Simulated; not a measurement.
# Run report: SnO, geometry relaxation (part 1 of 3)

SnO (4 atoms in the cell), computed with DFT, PBE, plane waves, PAW, no spin polarisation.

The structure was built on a prototype by a generator; it need not be a known phase. Some settings of this run were made unusual or wrong on purpose.

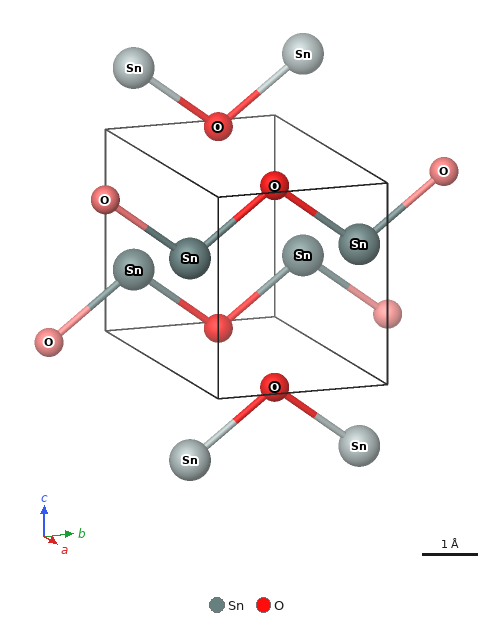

**Figure 1.** The input geometry (ball-and-stick view of the cell of the calculation, seen slightly off an axis; neighbours outside the cell are drawn fainter). Near neighbours in the crystal (not all of them lie inside the picture): Sn has 2 O at 2.06 Å; O has 2 Sn at 2.06 Å.

**Input**
```yaml
crystal:
  lattice:
    - [5.9049710564, 0.0, 0.0]
    - [0.0, 3.3060265861, 0.0]
    - [0.0, 0.0, 3.7859084703]
  atoms:
    - { symbol: Sn, position: [0.75, 0.0, 0.6118218523] }
    - { symbol: Sn, position: [0.25, 0.0, 0.3881781477] }
    - { symbol: O, position: [0.75, 0.5, 0.9379111623] }
    - { symbol: O, position: [0.25, 0.5, 0.0620888377] }
basis:
  ecutwfc: 420
  ecutrho_ratio: 2
kpoints:
  mp_grid: { grid: [8, 14, 12] }
hamiltonian:
  xc: pbe
scf:
  occupations: { method: gaussian, width: 0.1 }
  max_iter: 80
output:
  forces: true
  eigenvalues: true
  stress: true
relax:
  adjacent_minimum: "off"
  f_tol: 0.01
  max_steps: 80
  cell: { stress_tol: 0.05 }
```

Command:
```bash
dft run input.yaml --threads 1 --pin off --max-ram 2560MiB --backend cpu --events-out ev --progress --plain --runs-dir out
```

**What the program printed**
```
Warning: basis.ecutrho_ratio = 2 (ecutrho = 840 eV) is below the records' recommended 1680 eV
settings of this run that can trade accuracy for cost: basis.ecutrho_ratio < 4. Do not mix this run's numbers with those of runs without the same settings; the input reference describes each key
The last accepted step is kept in [file] (removed where the run ends without a failure and the disk answers)
Engine: dft, x86_64-unknown-linux-gnu
Pseudopotentials: kind: paw
Pseudopotential: Sn, paw, valence charge 14, recommended cutoff 420 eV (normal), Sn.paw
Pseudopotential: O, paw, valence charge 6, recommended cutoff 420 eV (normal), O.paw
Functional definition: PBE
  parameter kappa = 0.804
  parameter beta = 0.06672455060314922
  exchange = pbe_x(kappa = kappa, mu = beta*pi^2/3)
  correlation = pbe_c(beta = beta)
Crystal: 4 atoms, lattice volume = 73.908 Å³
Basis set: ecut = 420 eV, 1441 PW (Γ), exchange–correlation on 72×40×48 points (8 copies of the dense FFT grid, shifted against one another)
Bands: 24, of which v1, the nominal top of the filled ones, is band 20 counted from 1 (19 counted from 0)
Symmetry: 8 space group operations
Space group: Pmma (ITA 51), of the structure as read, at distance tolerance 4.2e-5 Å
k-points: 280 of 1344
Non-local potential: Sn, projectors of the file, l = 0: 2, l = 1: 2, l = 2: 2, l = 3: 2
Non-local potential: O, projectors of the file, l = 0: 2, l = 1: 2, l = 2: 1
PAW form: soft (Blöchl's): semilocal exchange-correlation on the pseudo side does not see the compensation charge
PAW one-centre angular grid: Sn, 590 points (default); XC on 64 Gauss nodes
PAW one-centre angular grid: O, 110 points (default); XC on 64 Gauss nodes
Initial density: superposition of atomic densities (neutral atoms: chi_scale 0, normalization atom), corrected by the library's trained network
Initial wavefunctions: pseudopotential atomic-orbital guess
Functional: x = pbe(κ = 0.804, μ = 0.2195149727645171), c = pbe(β = 0.06672455060314922)
SCF iter   1: F=—  HF=-13181.785308 eV  |F-HF|=—  |Δ(HF+E_count)|=         —  Δρ=3.44e-3  dr2=1.26e-2  ethr=1.77e-3  ⟨swp⟩=6.1  Hψ=32297  notcnv=0
preconditioner: auto → Kerker (q_TF=auto, 2.463 Å⁻¹)  [metal: Δε(μ)=0.037 eV  Ē_g=17.585 eV  σ=0.100 eV  W_gap=0.21  n_scr=16 (ndim 8)  ℏωp=27.3 eV  f_vac=0.000  D(μ)=0.52/eV (n_scr^D=2)]
SCF iter   2: F=—  HF=-13181.783821 eV  |F-HF|=—  |Δ(HF+E_count)|=   1.49e-3  Δρ=1.61e-3  dr2=3.04e-3  ethr=3.14e-5  ⟨swp⟩=1.8  Hψ=10817  notcnv=0
SCF iter   3: F=—  HF=-13181.783652 eV  |F-HF|=—  |Δ(HF+E_count)|=   1.69e-4  Δρ=5.13e-4  dr2=4.15e-4  ethr=7.59e-6  ⟨swp⟩=2.3  Hψ=8566  notcnv=0
SCF iter   4: F=—  HF=-13181.783577 eV  |F-HF|=—  |Δ(HF+E_count)|=   7.49e-5  Δρ=1.56e-4  dr2=3.02e-5  ethr=1.04e-6  ⟨swp⟩=2.3  Hψ=10264  notcnv=0
SCF iter   5: F=—  HF=-13181.783479 eV  |F-HF|=—  |Δ(HF+E_count)|=   9.81e-5  Δρ=6.61e-5  dr2=4.28e-6  ethr=7.54e-8  ⟨swp⟩=2.7  Hψ=11522  notcnv=0
SCF iter   6: F=—  HF=-13181.783481 eV  |F-HF|=—  |Δ(HF+E_count)|=   2.16e-6  Δρ=1.95e-5  dr2=3.53e-7  ethr=1.07e-8  ⟨swp⟩=2.6  Hψ=11878  notcnv=0
SCF iter   7: F=-13181.783481 eV  HF=-13181.783481 eV  |F-HF|=1.92e-8  |Δ(HF+E_count)|=   3.45e-7  Δρ=5.09e-6  dr2=2.57e-8  ethr=2.50e-10  ⟨swp⟩=6.1  Hψ=29701  notcnv=0
SCF 1 converged in 7 iterations: F = -13181.783481 eV  dr2 = 2.57e-8
  greatest PAW one-centre occupation: 0.992 electrons in one spin orbital (limit 2), on the Sn atom at site 1 (counted from 0), in its partial waves of l = 2
relax step   1: F+E_penalty+E_count = -13181.78348115 eV  Δ(F+E_penalty+E_count) = +0.000e0 eV  max|allowed force component| = 6.440e-2 eV/Å  Δτ_max = 0.0000 Å  P = +0.338 GPa  Ω = 73.908 Å³  (7 SCF iters, dr2 threshold 1.00e-7 eV, accepted)
Crystal: 4 atoms, lattice volume = 75.923 Å³
Basis set: ecut = 420 eV, 1475 PW (Γ), exchange–correlation on 72×40×48 points (8 copies of the dense FFT grid, shifted against one another)
Initial density: handed on by an earlier stage of this run
Initial wavefunctions: those handed on with the density
iter 1 solved again at ethr=3.24e-5 eV; its pass at ethr=3.10e-3 eV (dr2=1.30e-2 eV) is discarded
SCF iter   1: F=—  HF=-13181.776737 eV  |F-HF|=—  |Δ(HF+E_count)|=         —  Δρ=6.03e-3  dr2=1.33e-2  ethr=3.24e-5  ⟨swp⟩=1.8  Hψ=40771  notcnv=0
preconditioner: auto → Kerker (q_TF=auto, 2.452 Å⁻¹)  [metal: Δε(μ)=0.002 eV  Ē_g=17.504 eV  σ=0.100 eV  W_gap=0.01  n_scr=16 (ndim 8)  ℏωp=27.0 eV  f_vac=0.000  D(μ)=0.53/eV (n_scr^D=2)]
SCF iter   2: F=—  HF=-13181.774609 eV  |F-HF|=—  |Δ(HF+E_count)|=   2.13e-3  Δρ=3.15e-3  dr2=4.01e-3  ethr=3.24e-5  ⟨swp⟩=2.0  Hψ=10365  notcnv=0
SCF iter   3: F=—  HF=-13181.774223 eV  |F-HF|=—  |Δ(HF+E_count)|=   3.86e-4  Δρ=4.53e-4  dr2=2.21e-4  ethr=1.00e-5  ⟨swp⟩=3.0  Hψ=13849  notcnv=0
SCF iter   4: F=—  HF=-13181.774112 eV  |F-HF|=—  |Δ(HF+E_count)|=   1.11e-4  Δρ=1.56e-4  dr2=2.88e-5  ethr=5.54e-7  ⟨swp⟩=2.6  Hψ=11923  notcnv=0
SCF iter   5: F=—  HF=-13181.774114 eV  |F-HF|=—  |Δ(HF+E_count)|=   2.12e-6  Δρ=4.36e-5  dr2=1.69e-6  ethr=7.21e-8  ⟨swp⟩=3.0  Hψ=12354  notcnv=0
SCF iter   6: F=-13181.774115 eV  HF=-13181.774115 eV  |F-HF|=1.55e-8  |Δ(HF+E_count)|=   7.26e-7  Δρ=1.22e-5  dr2=1.37e-7  ethr=1.00e-9  ⟨swp⟩=7.0  Hψ=29731  notcnv=0
SCF 2 converged in 6 iterations: F = -13181.774115 eV  dr2 = 1.37e-7
relax step   2: F+E_penalty+E_count = -13181.77411483 eV  Δ(F+E_penalty+E_count) = +9.366e-3 eV  max|allowed force component| = 9.024e-2 eV/Å  Δτ_max = 0.0523 Å  P = -0.415 GPa  Ω = 75.923 Å³  energy of the carried Pulay correction = -5.016e-3 eV  (6 SCF iters, dr2 threshold 4.00e-7 eV, rejected (line search))
Crystal: 4 atoms, lattice volume = 74.957 Å³
Basis set: ecut = 420 eV, 1457 PW (Γ), exchange–correlation on 72×40×48 points (8 copies of the dense FFT grid, shifted against one another)
iter 1 solved again at ethr=2.48e-5 eV; its pass at ethr=3.10e-3 eV (dr2=9.92e-3 eV) is discarded
SCF iter   1: F=—  HF=-13181.785788 eV  |F-HF|=—  |Δ(HF+E_count)|=         —  Δρ=5.62e-3  dr2=9.76e-3  ethr=2.48e-5  ⟨swp⟩=1.8  Hψ=39339  notcnv=0
preconditioner: auto → Kerker (q_TF=auto, 2.457 Å⁻¹)  [metal: Δε(μ)=0.036 eV  Ē_g=17.530 eV  σ=0.100 eV  W_gap=0.20  n_scr=16 (ndim 8)  ℏωp=27.1 eV  f_vac=0.000  D(μ)=0.52/eV (n_scr^D=2)]
SCF iter   2: F=—  HF=-13181.784246 eV  |F-HF|=—  |Δ(HF+E_count)|=   1.54e-3  Δρ=2.89e-3  dr2=2.68e-3  ethr=2.44e-5  ⟨swp⟩=2.0  Hψ=10723  notcnv=0
SCF iter   3: F=—  HF=-13181.784088 eV  |F-HF|=—  |Δ(HF+E_count)|=   1.58e-4  Δρ=3.98e-4  dr2=1.33e-4  ethr=6.69e-6  ⟨swp⟩=2.6  Hψ=12216  notcnv=0
SCF iter   4: F=—  HF=-13181.784107 eV  |F-HF|=—  |Δ(HF+E_count)|=   1.91e-5  Δρ=1.33e-4  dr2=2.08e-5  ethr=3.34e-7  ⟨swp⟩=2.2  Hψ=11939  notcnv=0
SCF iter   5: F=—  HF=-13181.784011 eV  |F-HF|=—  |Δ(HF+E_count)|=   9.59e-5  Δρ=3.64e-5  dr2=1.25e-6  ethr=5.21e-8  ⟨swp⟩=3.0  Hψ=12346  notcnv=0
SCF iter   6: F=—  HF=-13181.784012 eV  |F-HF|=—  |Δ(HF+E_count)|=   7.10e-7  Δρ=9.30e-6  dr2=9.98e-8  ethr=3.12e-9  ⟨swp⟩=2.1  Hψ=9243  notcnv=0
SCF iter   7: F=—  HF=-13181.784012 eV  |F-HF|=—  |Δ(HF+E_count)|=   3.43e-8  Δρ=3.25e-6  dr2=1.45e-8  ethr=2.50e-10  ⟨swp⟩=3.0  Hψ=12843  notcnv=0
SCF iter   8: F=—  HF=-13181.784012 eV  |F-HF|=—  |Δ(HF+E_count)|=   1.04e-9  Δρ=1.55e-6  dr2=3.48e-9  ethr=3.63e-11  ⟨swp⟩=2.2  Hψ=11991  notcnv=0
SCF iter   9: F=—  HF=-13181.784012 eV  |F-HF|=—  |Δ(HF+E_count)|=  2.26e-10  Δρ=5.15e-7  dr2=2.69e-10  ethr=8.71e-12  ⟨swp⟩=2.8  Hψ=12295  notcnv=0
SCF iter  10: F=-13181.784012 eV  HF=-13181.784012 eV  |F-HF|=0.00e0  |Δ(HF+E_count)|=  1.64e-10  Δρ=1.08e-7  dr2=8.86e-12  ethr=1.00e-12  ⟨swp⟩=5.0  Hψ=24452  notcnv=0
SCF 3 converged in 10 iterations: F = -13181.784012 eV  dr2 = 8.86e-12
relax step   3: F+E_penalty+E_count = -13181.78401213 eV  Δ(F+E_penalty+E_count) = -5.310e-4 eV  max|allowed force component| = 2.395e-2 eV/Å  Δτ_max = 0.0048 Å  P = +0.056 GPa  Ω = 74.957 Å³  energy of the carried Pulay correction = -2.627e-3 eV  (10 SCF iters, accepted)
Crystal: 4 atoms, lattice volume = 75.498 Å³
Basis set: ecut = 420 eV, 1473 PW (Γ), exchange–correlation on 72×40×48 points (8 copies of the dense FFT grid, shifted against one another)
iter 1 solved again at ethr=8.70e-7 eV; its pass at ethr=3.10e-3 eV (dr2=3.48e-4 eV) is discarded
SCF iter   1: F=—  HF=-13181.783332 eV  |F-HF|=—  |Δ(HF+E_count)|=         —  Δρ=9.11e-4  dr2=2.83e-4  ethr=8.70e-7  ⟨swp⟩=3.1  Hψ=38635  notcnv=0
preconditioner: auto → Kerker (q_TF=auto, 2.454 Å⁻¹)  [metal: Δε(μ)=0.037 eV  Ē_g=17.526 eV  σ=0.100 eV  W_gap=0.20  n_scr=16 (ndim 8)  ℏωp=27.0 eV  f_vac=0.000  D(μ)=0.51/eV (n_scr^D=2)]
SCF iter   2: F=—  HF=-13181.783319 eV  |F-HF|=—  |Δ(HF+E_count)|=   1.32e-5  Δρ=4.66e-4  dr2=8.39e-5  ethr=7.08e-7  ⟨swp⟩=1.2  Hψ=7081  notcnv=0
SCF iter   3: F=—  HF=-13181.783239 eV  |F-HF|=—  |Δ(HF+E_count)|=   8.03e-5  Δρ=8.21e-5  dr2=6.28e-6  ethr=2.10e-7  ⟨swp⟩=2.8  Hψ=9974  notcnv=0
SCF iter   4: F=—  HF=-13181.783241 eV  |F-HF|=—  |Δ(HF+E_count)|=   2.34e-6  Δρ=2.02e-5  dr2=2.88e-7  ethr=1.57e-8  ⟨swp⟩=2.2  Hψ=9701  notcnv=0
iter 5 did not close the SCF: its close was put off for the readings that it lacked (scf_convergence_deferred on its scf_iter line)
SCF iter   5: F=-13181.783241 eV  HF=-13181.783241 eV  |F-HF|=8.97e-9  |Δ(HF+E_count)|=   1.46e-7  Δρ=5.31e-6  dr2=2.32e-8  ethr=7.20e-10  ⟨swp⟩=2.2  Hψ=11864  notcnv=0
SCF iter   6: F=-13181.783241 eV  HF=-13181.783241 eV  |F-HF|=2.06e-9  |Δ(HF+E_count)|=   1.27e-8  Δρ=1.87e-6  dr2=3.52e-9  ethr=5.79e-11  ⟨swp⟩=3.0  Hψ=24336  notcnv=0
SCF 4 converged in 6 iterations: F = -13181.783241 eV  dr2 = 3.52e-9
relax step   4: F+E_penalty+E_count = -13181.78324117 eV  Δ(F+E_penalty+E_count) = +7.710e-4 eV  max|allowed force component| = 1.752e-2 eV/Å  Δτ_max = 0.0098 Å  P = -0.040 GPa  Ω = 75.498 Å³  energy of the carried Pulay correction = -3.970e-3 eV  (6 SCF iters, dr2 threshold 3.59e-8 eV, accepted)
Crystal: 4 atoms, lattice volume = 75.872 Å³
Basis set: ecut = 420 eV, 1489 PW (Γ), exchange–correlation on 72×40×48 points (8 copies of the dense FFT grid, shifted against one another)
iter 1 solved again at ethr=8.11e-7 eV; its pass at ethr=3.10e-3 eV (dr2=3.24e-4 eV) is discarded
SCF iter   1: F=—  HF=-13181.782716 eV  |F-HF|=—  |Δ(HF+E_count)|=         —  Δρ=9.12e-4  dr2=3.16e-4  ethr=8.11e-7  ⟨swp⟩=2.6  Hψ=40938  notcnv=0
preconditioner: auto → Kerker (q_TF=auto, 2.452 Å⁻¹)  [metal: Δε(μ)=0.038 eV  Ē_g=17.527 eV  σ=0.100 eV  W_gap=0.21  n_scr=16 (ndim 8)  ℏωp=27.0 eV  f_vac=0.000  D(μ)=0.51/eV (n_scr^D=2)]
SCF iter   2: F=—  HF=-13181.782678 eV  |F-HF|=—  |Δ(HF+E_count)|=   3.80e-5  Δρ=4.23e-4  dr2=7.69e-5  ethr=7.89e-7  ⟨swp⟩=2.2  Hψ=8442  notcnv=0
SCF iter   3: F=—  HF=-13181.782612 eV  |F-HF|=—  |Δ(HF+E_count)|=   6.65e-5  Δρ=9.30e-5  dr2=1.20e-5  ethr=1.92e-7  ⟨swp⟩=2.4  Hψ=9554  notcnv=0
SCF iter   4: F=—  HF=-13181.782610 eV  |F-HF|=—  |Δ(HF+E_count)|=   2.11e-6  Δρ=2.56e-5  dr2=9.47e-7  ethr=3.00e-8  ⟨swp⟩=2.2  Hψ=8903  notcnv=0
SCF iter   5: F=—  HF=-13181.782610 eV  |F-HF|=—  |Δ(HF+E_count)|=   1.76e-7  Δρ=9.36e-6  dr2=9.71e-8  ethr=2.37e-9  ⟨swp⟩=3.0  Hψ=12686  notcnv=0
SCF iter   6: F=-13181.782610 eV  HF=-13181.782610 eV  |F-HF|=2.24e-9  |Δ(HF+E_count)|=   7.69e-8  Δρ=2.78e-6  dr2=6.79e-9  ethr=5.67e-11  ⟨swp⟩=5.5  Hψ=25890  notcnv=0
the search or the solves at the SCF's close seem to have found levels that the self-consistency loop had missed (the run counts 1). By its estimate they hold under 1e-12 electrons; where the run keeps them, the occupations were computed again with them
SCF 5 converged in 6 iterations: F = -13181.782610 eV  dr2 = 6.79e-9
  greatest PAW one-centre occupation: 0.992 electrons in one spin orbital (limit 2), on the Sn atom at site 0 (counted from 0), in its partial waves of l = 2
relax step   5: F+E_penalty+E_count = -13181.78260992 eV  Δ(F+E_penalty+E_count) = +6.313e-4 eV  max|allowed force component| = 3.424e-2 eV/Å  Δτ_max = 0.0076 Å  P = +0.124 GPa  Ω = 75.872 Å³  energy of the carried Pulay correction = -4.890e-3 eV  (6 SCF iters, dr2 threshold 2.27e-8 eV, accepted)
Crystal: 4 atoms, lattice volume = 76.210 Å³
Basis set: ecut = 420 eV, 1501 PW (Γ), exchange–correlation on 72×40×48 points (8 copies of the dense FFT grid, shifted against one another)
iter 1 solved again at ethr=2.67e-7 eV; its pass at ethr=3.10e-3 eV (dr2=1.07e-4 eV) is discarded
SCF iter   1: F=—  HF=-13181.781997 eV  |F-HF|=—  |Δ(HF+E_count)|=         —  Δρ=4.50e-4  dr2=7.62e-5  ethr=2.67e-7  ⟨swp⟩=3.0  Hψ=39832  notcnv=0
preconditioner: auto → Kerker (q_TF=auto, 2.450 Å⁻¹)  [metal: Δε(μ)=0.041 eV  Ē_g=17.506 eV  σ=0.100 eV  W_gap=0.22  n_scr=16 (ndim 8)  ℏωp=26.9 eV  f_vac=0.001  D(μ)=0.52/eV (n_scr^D=2)]
SCF iter   2: F=—  HF=-13181.781948 eV  |F-HF|=—  |Δ(HF+E_count)|=   4.94e-5  Δρ=2.33e-4  dr2=2.18e-5  ethr=1.90e-7  ⟨swp⟩=2.0  Hψ=7272  notcnv=0
SCF iter   3: F=—  HF=-13181.781951 eV  |F-HF|=—  |Δ(HF+E_count)|=   3.24e-6  Δρ=3.65e-5  dr2=1.17e-6  ethr=5.45e-8  ⟨swp⟩=2.6  Hψ=9454  notcnv=0
iter 4 did not close the SCF: its close was put off for the readings that it lacked (scf_convergence_deferred on its scf_iter line)
SCF iter   4: F=-13181.781952 eV  HF=-13181.781952 eV  |F-HF|=3.07e-8  |Δ(HF+E_count)|=   4.79e-7  Δρ=8.74e-6  dr2=6.74e-8  ethr=2.92e-9  ⟨swp⟩=2.0  Hψ=8959  notcnv=0
iter 5 did not close the SCF: its close was put off for the readings that it lacked (scf_convergence_deferred on its scf_iter line)
SCF iter   5: F=-13181.781952 eV  HF=-13181.781952 eV  |F-HF|=2.28e-9  |Δ(HF+E_count)|=   3.55e-8  Δρ=2.50e-6  dr2=6.50e-9  ethr=1.69e-10  ⟨swp⟩=2.4  Hψ=10247  notcnv=0
SCF iter   6: F=-13181.781952 eV  HF=-13181.781952 eV  |F-HF|=4.73e-10  |Δ(HF+E_count)|=   3.40e-9  Δρ=1.01e-6  dr2=1.06e-9  ethr=1.63e-11  ⟨swp⟩=2.1  Hψ=22335  notcnv=0
SCF 6 converged in 6 iterations: F = -13181.781952 eV  dr2 = 1.06e-9
relax step   6: F+E_penalty+E_count = -13181.78195173 eV  Δ(F+E_penalty+E_count) = +6.582e-4 eV  max|allowed force component| = 7.946e-3 eV/Å  Δτ_max = 0.0042 Å  P = -0.119 GPa  Ω = 76.210 Å³  energy of the carried Pulay correction = -5.718e-3 eV  (6 SCF iters, dr2 threshold 2.00e-7 eV, accepted)
Crystal: 4 atoms, lattice volume = 76.032 Å³
iter 1 solved again at ethr=4.31e-8 eV; its pass at ethr=3.10e-3 eV (dr2=1.72e-5 eV) is discarded
SCF iter   1: F=—  HF=-13181.782502 eV  |F-HF|=—  |Δ(HF+E_count)|=         —  Δρ=1.56e-4  dr2=1.37e-5  ethr=4.31e-8  ⟨swp⟩=3.0  Hψ=38648  notcnv=0
preconditioner: auto → Kerker (q_TF=auto, 2.451 Å⁻¹)  [metal: Δε(μ)=0.040 eV  Ē_g=17.517 eV  σ=0.100 eV  W_gap=0.22  n_scr=16 (ndim 8)  ℏωp=26.9 eV  f_vac=0.000  D(μ)=0.52/eV (n_scr^D=2)]
SCF iter   2: F=—  HF=-13181.782451 eV  |F-HF|=—  |Δ(HF+E_count)|=   5.06e-5  Δρ=8.92e-5  dr2=5.81e-6  ethr=3.43e-8  ⟨swp⟩=2.3  Hψ=8862  notcnv=0
SCF iter   3: F=—  HF=-13181.782451 eV  |F-HF|=—  |Δ(HF+E_count)|=   9.19e-7  Δρ=1.69e-5  dr2=3.15e-7  ethr=1.45e-8  ⟨swp⟩=2.5  Hψ=12248  notcnv=0
iter 4 did not close the SCF: its close was put off for the readings that it lacked (scf_convergence_deferred on its scf_iter line)
SCF iter   4: F=-13181.782451 eV  HF=-13181.782451 eV  |F-HF|=1.60e-10  |Δ(HF+E_count)|=   3.56e-8  Δρ=5.58e-6  dr2=3.18e-8  ethr=7.89e-10  ⟨swp⟩=2.2  Hψ=9540  notcnv=0
iter 5 did not close the SCF: its close was put off for the readings that it lacked (scf_convergence_deferred on its scf_iter line)
SCF iter   5: F=-13181.782451 eV  HF=-13181.782451 eV  |F-HF|=9.53e-10  |Δ(HF+E_count)|=   4.80e-9  Δρ=1.89e-6  dr2=3.98e-9  ethr=7.94e-11  ⟨swp⟩=2.0  Hψ=11936  notcnv=0
SCF iter   6: F=-13181.782451 eV  HF=-13181.782451 eV  |F-HF|=5.46e-11  |Δ(HF+E_count)|=   1.70e-9  Δρ=4.94e-7  dr2=3.06e-10  ethr=9.96e-12  ⟨swp⟩=2.1  Hψ=21705  notcnv=0
SCF 7 converged in 6 iterations: F = -13181.782451 eV  dr2 = 3.06e-10
relax step   7: F+E_penalty+E_count = -13181.78245055 eV  Δ(F+E_penalty+E_count) = -4.988e-4 eV  max|allowed force component| = 4.087e-4 eV/Å  Δτ_max = 0.0009 Å  P = -0.003 GPa  Ω = 76.032 Å³  energy of the carried Pulay correction = -5.283e-3 eV  (6 SCF iters, dr2 threshold 8.36e-8 eV, accepted)
Initial wavefunctions: pseudopotential atomic-orbital guess (no wavefunctions were taken with the density)
iter 1 solved again at ethr=1.50e-7 eV; its pass at ethr=3.10e-3 eV (dr2=6.02e-5 eV) is discarded
SCF iter   1: F=—  HF=-13181.778506 eV  |F-HF|=—  |Δ(HF+E_count)|=         —  Δρ=1.00e-3  dr2=3.48e-5  ethr=1.50e-7  ⟨swp⟩=3.1  Hψ=49418  notcnv=0
preconditioner: auto → Kerker (q_TF=auto, 2.451 Å⁻¹)  [metal: Δε(μ)=0.040 eV  Ē_g=17.517 eV  σ=0.100 eV  W_gap=0.22  n_scr=16 (ndim 8)  ℏωp=26.9 eV  f_vac=0.001  D(μ)=0.52/eV (n_scr^D=2)]
SCF iter   2: F=—  HF=-13181.783297 eV  |F-HF|=—  |Δ(HF+E_count)|=   4.79e-3  Δρ=5.17e-4  dr2=9.33e-6  ethr=8.71e-8  ⟨swp⟩=2.0  Hψ=8948  notcnv=0
SCF iter   3: F=—  HF=-13181.785010 eV  |F-HF|=—  |Δ(HF+E_count)|=   1.71e-3  Δρ=2.55e-5  dr2=1.15e-7  ethr=2.33e-8  ⟨swp⟩=2.2  Hψ=10089  notcnv=0
SCF iter   4: F=—  HF=-13181.785018 eV  |F-HF|=—  |Δ(HF+E_count)|=   7.92e-6  Δρ=4.82e-6  dr2=5.75e-9  ethr=2.88e-10  ⟨swp⟩=2.0  Hψ=9640  notcnv=0
SCF iter   5: F=—  HF=-13181.785018 eV  |F-HF|=—  |Δ(HF+E_count)|=   2.87e-8  Δρ=1.11e-6  dr2=1.04e-9  ethr=1.44e-11  ⟨swp⟩=2.0  Hψ=9535  notcnv=0
SCF iter   6: F=—  HF=-13181.785018 eV  |F-HF|=—  |Δ(HF+E_count)|=  4.02e-10  Δρ=3.12e-7  dr2=1.18e-10  ethr=2.61e-12  ⟨swp⟩=2.0  Hψ=8938  notcnv=0
SCF iter   7: F=-13181.785018 eV  HF=-13181.785018 eV  |F-HF|=1.82e-12  |Δ(HF+E_count)|=  3.64e-11  Δρ=1.04e-7  dr2=1.22e-11  ethr=1.00e-12  ⟨swp⟩=5.1  Hψ=25279  notcnv=0
SCF 8 converged in 7 iterations: F = -13181.785018 eV  dr2 = 1.22e-11
```

Time and hardware: the run behind this (4 atoms in its input) took 3.8 min (wall time) on one thread of Intel Xeon 6975P-C (Granite Rapids), with a peak memory of 0.74 GiB. The host was shared, so the time is rough. The program was a development build.
